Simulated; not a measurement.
# Transmission past a defect: Rh wire along [100], 5 atoms a period, Pd in place of one Rh

Wanted: the relaxed defect and the transmission past it, beside the channels of the perfect wire.

Method: DFT PBE, plane waves, PAW; relaxation of a wire's period, in the first sound run; inputs show where later runs differ.

### Step 1. The starting structure

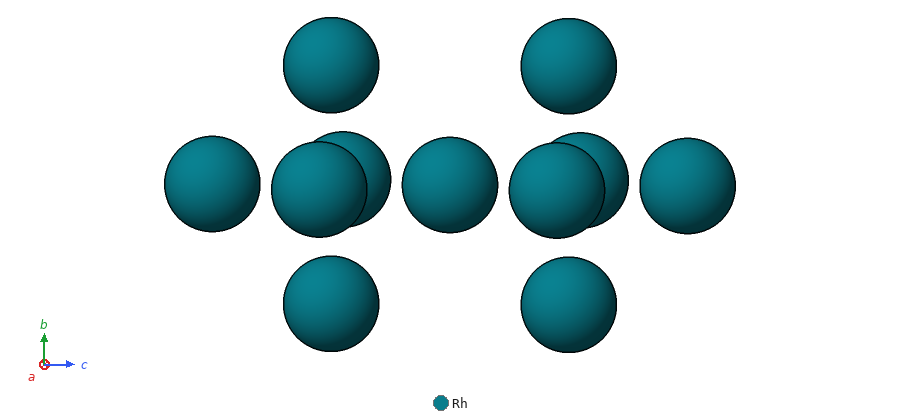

The starting structure, seen from the side, with the c axis across the page (rhodium blue). 1×1×2 cells are drawn. Some periodic images of atoms are drawn too.

The cell holds 5 atoms: 5 Rh. Its edges and angles: a = 10.630 Å, b = 10.630 Å, c = 3.830 Å, α = 90.0°, β = 90.0°, γ = 90.0°. Vacuum lies along a and b. The structure's axis is c.

### Step 2. Relaxation of atoms and period

Band widths follow the bond lengths, so the wire is relaxed first. The atoms and the third cell vector are free; the box across stays fixed as vacuum. Moments are seeded so that a magnetic state can form if it lies lower. A Fermi-Dirac smearing is set since the result may be a metal. The pressure printed is a third of the stress's trace over the whole box, vacuum included; only the stress along the axis is relaxed.

File input.yaml:

```yaml
crystal:
  lattice:
    - [10.63, 0.0, 0.0]
    - [0.0, 10.63, 0.0]
    - [0.0, 0.0, 3.83]
  atoms:
    - { symbol: Rh, position: [0.5, 0.5, 0.0], spin: 0.8 }
    - { symbol: Rh, position: [0.319849483, 0.5, 0.5], spin: 0.8 }
    - { symbol: Rh, position: [0.5, 0.319849483, 0.5], spin: 0.8 }
    - { symbol: Rh, position: [0.5, 0.680150517, 0.5], spin: 0.8 }
    - { symbol: Rh, position: [0.680150517, 0.5, 0.5], spin: 0.8 }
magnetization:
  spin_polarized: true
kpoints:
  mp_grid: { grid: [1, 1, 21] }
scf:
  occupations: { method: fermi_dirac, width: 0.05 }
hamiltonian:
  xc: pbe
relax:
  cell: { fix: [a, b, alpha, beta, gamma] }
  max_steps: 60
```

On the command line:

```bash
> dft run input.yaml --threads 4 --pin off --max-ram 16384MiB --backend cpu --events-out ev --progress --plain --runs-dir out
```

Numbers of over 12 decimals in the logs are rounded to 6 here.

Output:

```text
Engine: dft, aarch64-unknown-linux-gnu
Pseudopotentials: kind: paw
Pseudopotential: Rh, paw, valence charge 17, recommended cutoff 420 eV (normal), Rh.paw
Functional definition: PBE
  parameter kappa = 0.804
  parameter beta = 0.066725
  exchange = pbe_x(kappa = kappa, mu = beta*pi^2/3)
  correlation = pbe_c(beta = beta)
Crystal: 5 atoms, lattice volume = 432.778 Å³
Basis set: ecut = 420 eV, 8457 PW (Γ), exchange–correlation on 144×144×54 points (8 copies of the dense FFT grid, shifted against one another)
Bands: 54, of which v1, the nominal top of the filled ones, is band 43 counted from 1 (42 counted from 0)
Symmetry: 16 space group operations
Space group: P4/mmm (ITA 123), of the structure as read, at distance tolerance 7.6e-5 Å
Magnetic group: BNS 123.339 (UNI 999), of the structure as read, at distance tolerance 7.6e-5 Å
k-points: 11 of 21
Non-local potential: Rh, projectors of the file, l = 0: 3, l = 1: 2, l = 2: 2, l = 3: 1
PAW form: soft (Blöchl's): semilocal exchange-correlation on the pseudo side does not see the compensation charge
PAW one-centre angular grid: Rh, 590 points (default); XC on 64 Gauss nodes
Initial density: superposition of atomic densities (neutral atoms: chi_scale 0, normalization atom)
Starting moments: Σ|m| = 4 μB on 5 of 5 sites
Initial wavefunctions: pseudopotential atomic-orbital guess
Functional: x = pbe(κ = 0.804, μ = 0.219515), c = pbe(β = 0.066725)
SCF iter   1: F=—  HF=-32005.784294 eV  |F-HF|=—  |Δ(HF+E_count)|=         —  Δρ=2.11e-2 (↑1.52e-2 ↓2.11e-2)  dr2=9.38e0  dr2_m=2.38e-1  M=3.829 μB ∫|m|=3.876 μB  β_m=0.30  ethr=3.10e-3  ⟨swp⟩=7.2  Hψ=4672  notcnv=0  defer=3
Mixer restart at iter 1: flushing history
preconditioner: auto → LDOS  [metal: Δε(μ)=0.009 eV  Ē_g=4.315 eV  σ=0.050 eV  W_gap=0.04  n_scr=62 (ndim 8)  ℏωp=12.0 eV  f_vac=0.645  D(μ)=15.79/eV (n_scr^D=134)]
spin=Collinear: LDOS preconditioning applied to the charge; magnetization (m = ρ↑ − ρ↓) channel mixes plain (no charge-response kernel on spin).
SCF iter   2: F=—  HF=-32003.609758 eV  |F-HF|=—  |Δ(HF+E_count)|=    2.17e0  Δρ=1.31e-2 (↑8.56e-3 ↓1.31e-2)  dr2=2.23e0  dr2_m=1.52e-1  M=3.953 μB ∫|m|=4.013 μB  β_m=0.41  ethr=3.10e-3  ⟨swp⟩=2.5  Hψ=2120  notcnv=0  defer=38
SCF iter   3: F=—  HF=-32003.249003 eV  |F-HF|=—  |Δ(HF+E_count)|=   3.61e-1  Δρ=5.68e-3 (↑4.67e-3 ↓5.68e-3)  dr2=1.95e-1  dr2_m=5.19e-2  M=4.115 μB ∫|m|=4.210 μB  β_m=0.57  ethr=2.62e-3  ⟨swp⟩=2.2  Hψ=2036  notcnv=0  defer=36
SCF iter   4: F=—  HF=-32003.351828 eV  |F-HF|=—  |Δ(HF+E_count)|=         —  Δρ=5.49e-3 (↑4.65e-3 ↓5.49e-3)  dr2=1.72e-2  dr2_m=9.02e-2  M=5.011 μB ∫|m|=5.135 μB  β_m=0.57  ethr=2.30e-4  ⟨swp⟩=3.2  Hψ=1956  notcnv=0  defer=32
SCF iter   5: F=—  HF=-32003.366876 eV  |F-HF|=—  |Δ(HF+E_count)|=   1.50e-2  Δρ=4.27e-3 (↑3.52e-3 ↓4.27e-3)  dr2=9.91e-3  dr2_m=5.19e-2  M=5.348 μB ∫|m|=5.487 μB  β_m=0.35  ethr=2.02e-5  ⟨swp⟩=2.0  Hψ=1881  notcnv=0  defer=32
SCF iter   6: F=—  HF=-32003.379863 eV  |F-HF|=—  |Δ(HF+E_count)|=   1.30e-2  Δρ=2.76e-3 (↑2.28e-3 ↓2.76e-3)  dr2=4.36e-3  dr2_m=2.17e-2  M=5.677 μB ∫|m|=5.833 μB  β_m=0.70  ethr=1.17e-5  ⟨swp⟩=2.0  Hψ=1893  notcnv=0  defer=32
SCF iter   7: F=—  HF=-32003.386071 eV  |F-HF|=—  |Δ(HF+E_count)|=   6.21e-3  Δρ=8.45e-4 (↑8.45e-4 ↓4.97e-4)  dr2=1.01e-3  dr2_m=1.42e-3  M=6.131 μB ∫|m|=6.327 μB  β_m=0.85  ethr=5.13e-6  ⟨swp⟩=2.4  Hψ=2617  notcnv=0  defer=32
SCF iter   8: F=—  HF=-32003.386647 eV  |F-HF|=—  |Δ(HF+E_count)|=   5.76e-4  Δρ=2.77e-4 (↑2.77e-4 ↓2.47e-4)  dr2=5.40e-5  dr2_m=2.34e-4  M=6.109 μB ∫|m|=6.304 μB  β_m=0.93  ethr=1.19e-6  ⟨swp⟩=2.1  Hψ=1966  notcnv=0  defer=31
SCF iter   9: F=—  HF=-32003.386727 eV  |F-HF|=—  |Δ(HF+E_count)|=   8.09e-5  Δρ=2.21e-4 (↑2.21e-4 ↓1.69e-4)  dr2=1.14e-4  dr2_m=1.10e-4  M=6.149 μB ∫|m|=6.349 μB  β_m=0.96  ethr=6.36e-8  ⟨swp⟩=2.2  Hψ=2146  notcnv=0  defer=31
SCF iter  10: F=—  HF=-32003.386703 eV  |F-HF|=—  |Δ(HF+E_count)|=   2.43e-5  Δρ=1.44e-4 (↑1.44e-4 ↓1.27e-4)  dr2=2.44e-5  dr2_m=5.42e-5  M=6.173 μB ∫|m|=6.375 μB  β_m=0.98  ethr=6.36e-8  ⟨swp⟩=2.0  Hψ=1980  notcnv=0  defer=31
SCF iter  11: F=—  HF=-32003.386708 eV  |F-HF|=—  |Δ(HF+E_count)|=   4.95e-6  Δρ=7.59e-5 (↑4.94e-5 ↓7.59e-5)  dr2=1.20e-5  dr2_m=1.19e-5  M=6.192 μB ∫|m|=6.394 μB  β_m=0.99  ethr=2.87e-8  ⟨swp⟩=2.0  Hψ=2142  notcnv=0  defer=31
SCF iter  12: F=—  HF=-32003.386714 eV  |F-HF|=—  |Δ(HF+E_count)|=   5.77e-6  Δρ=2.17e-5 (↑2.17e-5 ↓1.40e-5)  dr2=2.50e-6  dr2_m=5.89e-7  M=6.185 μB ∫|m|=6.387 μB  β_m=0.83  ethr=1.41e-8  ⟨swp⟩=2.0  Hψ=2012  notcnv=0  defer=31
SCF iter  13: F=—  HF=-32003.386713 eV  |F-HF|=—  |Δ(HF+E_count)|=   5.13e-7  Δρ=6.48e-6 (↑4.70e-6 ↓6.48e-6)  dr2=4.21e-7  dr2_m=5.03e-8  M=6.183 μB ∫|m|=6.384 μB  β_m=0.71  ethr=2.94e-9  ⟨swp⟩=2.0  Hψ=2135  notcnv=0  defer=31
SCF iter  14: F=—  HF=-32003.386713 eV  |F-HF|=—  |Δ(HF+E_count)|=   7.43e-8  Δρ=3.51e-6 (↑1.22e-6 ↓3.51e-6)  dr2=3.32e-8  dr2_m=1.73e-8  M=6.182 μB ∫|m|=6.384 μB  β_m=0.86  ethr=1.18e-10  ⟨swp⟩=3.0  Hψ=4045  notcnv=0
SCF iter  15: F=-32003.386713 eV  HF=-32003.386713 eV  |F-HF|=3.64e-12  |Δ(HF+E_count)|=   1.22e-8  Δρ=1.17e-6 (↑4.44e-7 ↓1.17e-6)  dr2=1.56e-9  dr2_m=1.93e-9  M=6.182 μB ∫|m|=6.384 μB  ethr=3.91e-11  ⟨swp⟩=3.0  Hψ=3082  notcnv=0
SCF 1 converged in 15 iterations: F = -32003.386713 eV  dr2 = 1.56e-9
  greatest PAW one-centre occupation: 1.000 electrons in one spin orbital (limit 2), on the Rh atom at site 0 (counted from 0), in its partial waves of l = 0
relax step   1: F+E_penalty+E_count = -32003.38671332 eV  Δ(F+E_penalty+E_count) = +0.000e0 eV  max|allowed force component| = 2.294e0 eV/Å  Δτ_max = 0.0000 Å  P = -3.423 GPa  Ω = 432.778 Å³  fix = [a, b, alpha, beta, gamma]  reactions: a -3.234, b -3.234 GPa  (15 SCF iters, dr2 threshold 1.00e-7 eV, accepted)
Crystal: 5 atoms, lattice volume = 423.956 Å³
Basis set: ecut = 420 eV, 8305 PW (Γ), exchange–correlation on 144×144×54 points (8 copies of the dense FFT grid, shifted against one another)
Initial density: handed on by an earlier stage of this run
Starting moments: Σ|m| = 4 μB on 5 of 5 sites; this step starts from the density that it was given
Initial wavefunctions: those handed on with the density
iter 1 solved again at ethr=5.47e-4 eV; its pass at ethr=3.10e-3 eV (dr2=4.65e-1 eV) is discarded
SCF iter   1: F=—  HF=-32004.246155 eV  |F-HF|=—  |Δ(HF+E_count)|=         —  Δρ=1.25e-2 (↑1.13e-2 ↓1.25e-2)  dr2=4.77e-1  dr2_m=3.97e-1  M=4.900 μB ∫|m|=5.119 μB  β_m=0.30  ethr=5.47e-4  ⟨swp⟩=1.5  Hψ=6143  notcnv=0
[...]
relax step  11: F+E_penalty+E_count = -32005.39587904 eV  Δ(F+E_penalty+E_count) = +4.390e-2 eV  max|allowed force component| = 3.790e-2 eV/Å  Δτ_max = 0.1108 Å  P = +1.124 GPa  Ω = 282.530 Å³  energy of the carried Pulay correction = +1.585e-2 eV  fix = [a, b, alpha, beta, gamma]  (10 SCF iters, dr2 threshold 5.00e-7 eV, rejected (line search))
relax step  12: F+E_penalty+E_count = -32005.51224898 eV  Δ(F+E_penalty+E_count) = -7.247e-2 eV  max|allowed force component| = 1.795e-1 eV/Å  Δτ_max = 0.0797 Å  P = -0.455 GPa  Ω = 294.321 Å³  energy of the carried Pulay correction = +1.437e-2 eV  fix = [a, b, alpha, beta, gamma]  reactions: a -0.466, b -0.466 GPa  (11 SCF iters, accepted)
relax step  13: F+E_penalty+E_count = -32005.51787174 eV  Δ(F+E_penalty+E_count) = -5.623e-3 eV  max|allowed force component| = 2.091e-2 eV/Å  Δτ_max = 0.0138 Å  P = -0.073 GPa  Ω = 294.300 Å³  energy of the carried Pulay correction = +1.437e-2 eV  fix = [a, b, alpha, beta, gamma]  reactions: a -0.087, b -0.087 GPa  (7 SCF iters, dr2 threshold 5.00e-7 eV, accepted)
relax step  14: F+E_penalty+E_count = -32005.51794473 eV  Δ(F+E_penalty+E_count) = -7.299e-5 eV  max|allowed force component| = 1.519e-4 eV/Å  Δτ_max = 0.0018 Å  P = -0.024 GPa  Ω = 294.308 Å³  energy of the carried Pulay correction = +1.437e-2 eV  fix = [a, b, alpha, beta, gamma]  reactions: a -0.037, b -0.037 GPa  (6 SCF iters, dr2 threshold 2.73e-8 eV, accepted)
Basis set: ecut = 420 eV, 5773 PW (Γ), exchange–correlation on 144×144×36 points (8 copies of the dense FFT grid, shifted against one another)
Initial wavefunctions: pseudopotential atomic-orbital guess (no wavefunctions were taken with the density)
iter 1 solved again at ethr=2.16e-6 eV; its pass at ethr=3.10e-3 eV (dr2=1.84e-3 eV) is discarded
SCF iter   1: F=—  HF=-32005.507746 eV  |F-HF|=—  |Δ(HF+E_count)|=         —  Δρ=2.13e-4 (↑2.13e-4 ↓2.03e-4)  dr2=1.22e-4  dr2_m=3.46e-6  M=3.529 μB ∫|m|=3.612 μB  β_m=0.65  ethr=2.16e-6  ⟨swp⟩=3.1  Hψ=7695  notcnv=0
preconditioner: auto → LDOS  [metal: Δε(μ)=0.022 eV  Ē_g=5.124 eV  σ=0.050 eV  W_gap=0.11  n_scr=20 (ndim 8)  ℏωp=14.5 eV  f_vac=0.615  D(μ)=7.96/eV (n_scr^D=44)]
spin=Collinear: LDOS preconditioning applied to the charge; magnetization (m = ρ↑ − ρ↓) channel mixes plain (no charge-response kernel on spin).
SCF iter   2: F=—  HF=-32005.508212 eV  |F-HF|=—  |Δ(HF+E_count)|=   4.67e-4  Δρ=6.60e-5 (↑6.60e-5 ↓6.32e-5)  dr2=1.08e-5  dr2_m=1.24e-6  M=3.531 μB ∫|m|=3.613 μB  β_m=0.50  ethr=1.43e-7  ⟨swp⟩=3.0  Hψ=2266  notcnv=0
SCF iter   3: F=—  HF=-32005.508224 eV  |F-HF|=—  |Δ(HF+E_count)|=   1.18e-5  Δρ=3.48e-5 (↑3.48e-5 ↓3.30e-5)  dr2=1.78e-6  dr2_m=6.02e-7  M=3.531 μB ∫|m|=3.614 μB  β_m=0.59  ethr=1.27e-8  ⟨swp⟩=2.0  Hψ=1677  notcnv=0
SCF iter   4: F=—  HF=-32005.508229 eV  |F-HF|=—  |Δ(HF+E_count)|=   4.75e-6  Δρ=1.53e-5 (↑1.06e-5 ↓1.53e-5)  dr2=3.87e-7  dr2_m=2.77e-7  M=3.532 μB ∫|m|=3.614 μB  β_m=0.68  ethr=2.09e-9  ⟨swp⟩=2.0  Hψ=2129  notcnv=0
SCF iter   5: F=—  HF=-32005.508229 eV  |F-HF|=—  |Δ(HF+E_count)|=   2.59e-7  Δρ=6.55e-6 (↑3.59e-6 ↓6.55e-6)  dr2=1.20e-7  dr2_m=4.83e-8  M=3.532 μB ∫|m|=3.614 μB  β_m=0.69  ethr=4.55e-10  ⟨swp⟩=2.8  Hψ=2516  notcnv=0
SCF iter   6: F=—  HF=-32005.508229 eV  |F-HF|=—  |Δ(HF+E_count)|=  7.20e-10  Δρ=2.15e-6 (↑1.43e-6 ↓2.15e-6)  dr2=4.50e-9  dr2_m=5.95e-9  M=3.532 μB ∫|m|=3.614 μB  β_m=0.79  ethr=1.41e-10  ⟨swp⟩=2.2  Hψ=1836  notcnv=0
SCF iter   7: F=—  HF=-32005.508229 eV  |F-HF|=—  |Δ(HF+E_count)|=   6.70e-9  Δρ=4.98e-7 (↑3.17e-7 ↓4.98e-7)  dr2=4.62e-10  dr2_m=2.00e-10  M=3.532 μB ∫|m|=3.615 μB  β_m=0.87  ethr=5.29e-12  ⟨swp⟩=2.0  Hψ=2053  notcnv=0
SCF iter   8: F=—  HF=-32005.508229 eV  |F-HF|=—  |Δ(HF+E_count)|=   9.51e-8  Δρ=1.08e-7 (↑6.09e-8 ↓1.08e-7)  dr2=2.84e-11  dr2_m=9.36e-12  M=3.532 μB ∫|m|=3.615 μB  β_m=0.86  ethr=1.00e-12  ⟨swp⟩=3.1  Hψ=2060  notcnv=0
SCF iter   9: F=-32005.508229 eV  HF=-32005.508229 eV  |F-HF|=5.09e-11  |Δ(HF+E_count)|=  1.31e-10  Δρ=5.90e-8 (↑3.04e-8 ↓5.90e-8)  dr2=4.70e-11  dr2_m=1.25e-12  M=3.532 μB ∫|m|=3.615 μB  ethr=1.00e-12  ⟨swp⟩=3.3  Hψ=4135  notcnv=0
SCF 15 converged in 9 iterations: F = -32005.508229 eV  dr2 = 4.70e-11
relax step  15: F+E_penalty+E_count = -32005.50822920 eV  Δ(F+E_penalty+E_count) = +9.716e-3 eV  max|allowed force component| = 1.830e-3 eV/Å  Δτ_max = 0.0000 Å  P = -0.022 GPa  Ω = 294.308 Å³  fix = [a, b, alpha, beta, gamma]  reactions: a -0.034, b -0.034 GPa  stress off target by 2.92e-3 GPa on what of the cell is left free  SCF on the basis re-selected at this cell (its energy is not comparable with the rows above)  (9 SCF iters)
basis re-selected at this cell: Δ(F+E_penalty+E_count) = +9.716e-3 eV, ΔP = +0.002 GPa vs the last step (what re-selecting the basis moved, of the pressure what is left beyond the Pulay correction that the steps carried, after the strain that the cell walked since its last selection, with what the two solves' SCF thresholds leave and, on support functions, any second-order correction that the steps lacked; it is no measure of the basis error at this ecutwfc). The dense FFT grid was sized anew with the basis: this SCF ran on 72×72×18 points, the steps before it on 72×72×27, so part of this shift can come from that change (see relax.cell in the input reference). [rest of the remark cut]
SCF converged after 9 iterations
Magnetization: 3.5319 μB (44.2660 up, 40.7340 down)
Absolute magnetization: 3.6146 μB (∫|ρ↑−ρ↓|, with the PAW one-centre terms)
Spin contamination: 0.0183 ħ² per cell (⟨S²⟩ above its minimum at these occupations)
Per-site moments (μB) at R_I (Å): [(0.407551, 1.038499), (0.709949, 1.038499), (0.709949, 1.038499), (0.709949, 1.038499), (0.709949, 1.038499)]
Free energy (F): -32005.508229 eV
Harris-Foulkes:  -32005.508229 eV  (|F-HF|=5.09e-11)
Internal energy: -32005.440481 eV  (E = F + TS)
E sigma→0 (E₀):  -32005.474355 eV
Entropy (-TS):   -0.067749 eV (-13.550 meV/atom)
Fermi energy:    1.745368 eV
--- Per-component energies (eV) ---
  E_band       = -2117.837973
  E_kinetic    = 2864.068221
  E_local      = -39709.586070  (includes V_loc(G=0)·N_el)
  E_nonlocal   = 1791.974629
  E_hartree    = 17840.594413
  E_xc         = -1098.761771
  E_vxc        = -1377.628427  (∫ρ·V_xc dr)
  E_paw        = -17942.563056  (= ΣΔE_a)
  E_vpaw       = -1367.859302  (= ΣTr[D̂ρ^β])
  E_aug_tail   = 0.004489  (compensation charges beyond the density's cutoff)
  E_ewald      = 4248.828665
  E_smearing   = -0.067749  (= −TS)
  E_closure    = 0.000000  (closes the sum)
  Σ components = -32005.508229   (vs F -32005.508229, Δ=0.00e0)
--- Forces (eV/Å), atoms counted from 1 ---
  atom   1  Rh     0.00000000     0.00000000     0.00000000
  atom   2  Rh    -0.00182950     0.00000000     0.00000000
  atom   3  Rh     0.00000000    -0.00182950     0.00000000
  atom   4  Rh     0.00000000     0.00182950     0.00000000
  atom   5  Rh     0.00182950     0.00000000     0.00000000
  max |Σ_I F_I| component: 4.34e-19 eV/Å
--- Stress (GPa, compression-positive) ---
       -0.033752       0.000000       0.000000
        0.000000      -0.033752       0.000000
        0.000000       0.000000       0.002921
  P = ⅓ Tr σ = -0.0215 GPa (-0.215 kbar)
--- Relaxed structure (14 steps of the walk, 13 accepted, 1 SCFs on fresh bases) ---
  F+E_penalty+E_count = -32005.50822920 eV   max|allowed force component| = 1.830e-3 eV/Å   (the final SCF, on the basis selected at the relaxed cell)
  cell:  # Å, volume = 294.3081 Å³
    - [10.63, 0.0, 0.0]
    - [0.0, 10.63, 0.0]
    - [0.0, 0.0, 2.604568]
  atoms:
    - { symbol: Rh, position: [0.500000, 0.500000, 0.0] }
    - { symbol: Rh, position: [0.297311, 0.500000, 0.500000] }
    - { symbol: Rh, position: [0.500000, 0.297311, 0.500000] }
    - { symbol: Rh, position: [0.500000, 0.702689, 0.500000] }
    - { symbol: Rh, position: [0.702689, 0.500000, 0.500000] }
```

It took 2.3 min on 4 threads of Arm Neoverse V1, shared host; peak memory 1 GiB.

Relaxation path:

```
step  energy less that of the first step (eV)  largest force component (eV/Å)  pressure (GPa)  volume (Å³)
   1                                   0.0000                          2.2944           -3.42       432.78
   2                                  -0.8963                          0.9578            0.84       423.96
   3                                  -1.0202                          0.3235           -0.74       415.76
   4                                  -1.0977                          0.1532           -0.54       404.12
   5                                  -1.2237                          0.1181           -0.11       383.02
   6                                  -1.2956                          0.2079            0.27       361.90
   7                                  -1.3132                          0.0779           -0.02       356.44
   8                                  -1.4075                          0.3870            0.13       342.22
   9                                  -1.6993                          0.6393            0.31       321.01
  10                                  -2.0531                          0.6324            0.94       299.78
  11                                  -2.0092                          0.0379            1.12       282.53
  12                                  -2.1255                          0.1795           -0.46       294.32
  13                                  -2.1312                          0.0209           -0.07       294.30
  14                                  -2.1312                          0.0002           -0.02       294.31
 15*                                  -2.1215                          0.0018           -0.02       294.31
```

Relaxation steps marked * repeat the geometry before them on a plane-wave basis chosen anew for their cell, so energy and pressure can jump there. Relaxation step 11 was tried and not accepted.

Forces are held to the 16 operations that the run works with; a distortion that breaks them can't arise in this run.

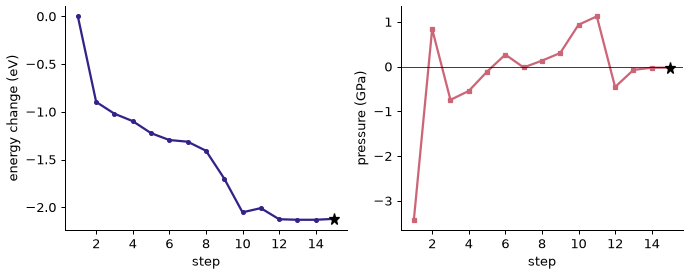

Energy and pressure along the relaxation. Stars mark steps on a basis chosen anew.

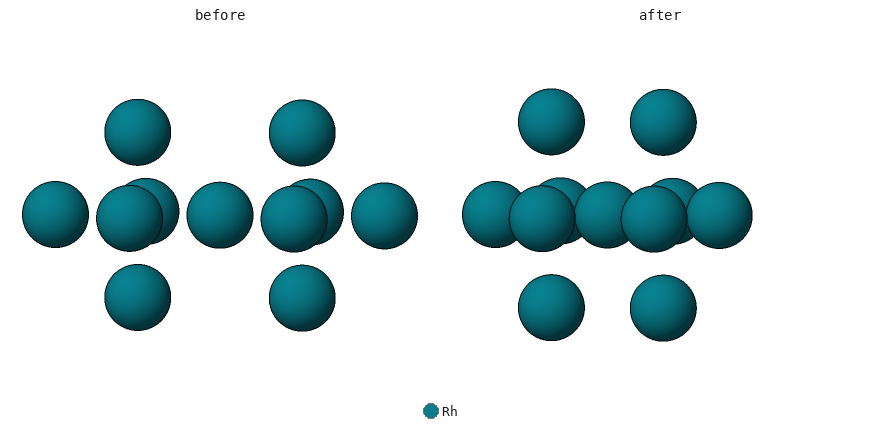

The structure before and after the relaxation, drawn at the same scale.

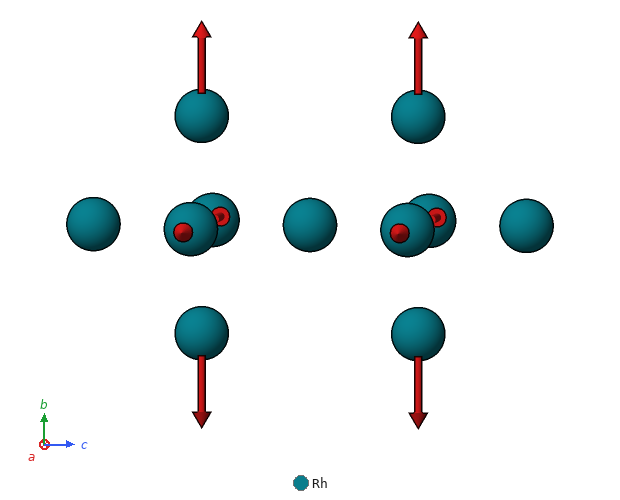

Displacements in the relaxation, exaggerated, measured against the changing cell; the longest in the cell stands for 0.24 Å. 1×1×2 cells are drawn. Some periodic images of atoms are drawn too.

```
cell as run  before  after   change
      c (Å)   3.830  2.605  -32.0 %
```

The atoms that moved most (Å, along periodic axes as changes of fractional coordinates times the final cell, across vacuum about the mean position):

```
atom      dx      dy     dz  length
 Rh2  -0.240   0.000  0.000   0.240
 Rh3   0.000  -0.240  0.000   0.240
 Rh4   0.000   0.240  0.000   0.240
 Rh5   0.240   0.000  0.000   0.240
```

The relaxed structure:

```xyz
5
Lattice="10.6300 0.0000 0.0000 0.0000 10.6300 0.0000 0.0000 0.0000 2.6046" Properties=species:S:1:pos:R:3
Rh    5.3150    5.3150    0.0000
Rh    3.1604    5.3150    1.3023
Rh    5.3150    3.1604    1.3023
Rh    5.3150    7.4696    1.3023
Rh    7.4696    5.3150    1.3023
```

Numbers from this step:

```
energy at zero smearing    : -32005.4744 eV
total moment               : 3.532 μB
absolute moment            : 3.615 μB
cell length along the wire : 2.605 Å
```

Site moment by atom:

```
atom  site moment (μB)
 Rh1             0.408
 Rh2             0.710
 Rh3             0.710
 Rh4             0.710
 Rh5             0.710
```

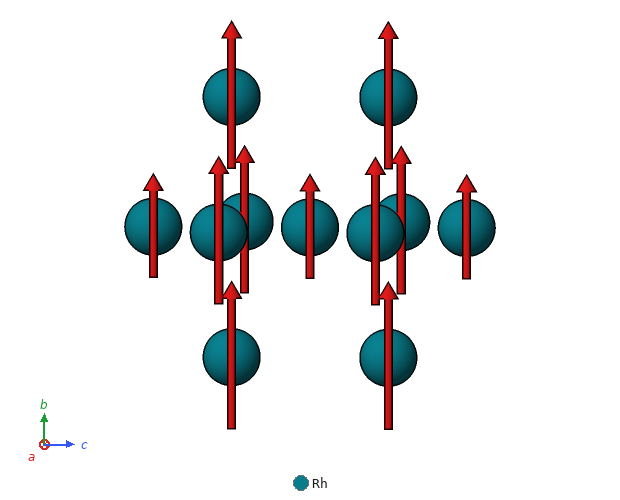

Site moment as arrows, the longest 0.710 μB. Up and down stand for the sign. Arrows give size and sign along the axis of quantisation, drawn up and down the page. 1×1×2 cells are drawn. Some periodic images of atoms are drawn too.

The cell's length comes to 2.605 Å with an absolute moment of 3.61 μB a cell. That is -32 % against the start, more than a small adjustment. 5 contacts a cell pass between under 1.1 and over 1.27 times the sum of covalent radii, so the wire has rearranged from the shape that names it.

[end of part 1 of 4]

[Logs are printed without paths, hosts, clocks, repeated set-up lines and the standing remarks that a program may print on its own settings, such as how far it seeks lower states.]

[Hosts, paths, dates, database ids (printed as entryN), source tags and the programs' standing remarks are cut or masked in the printed files.]
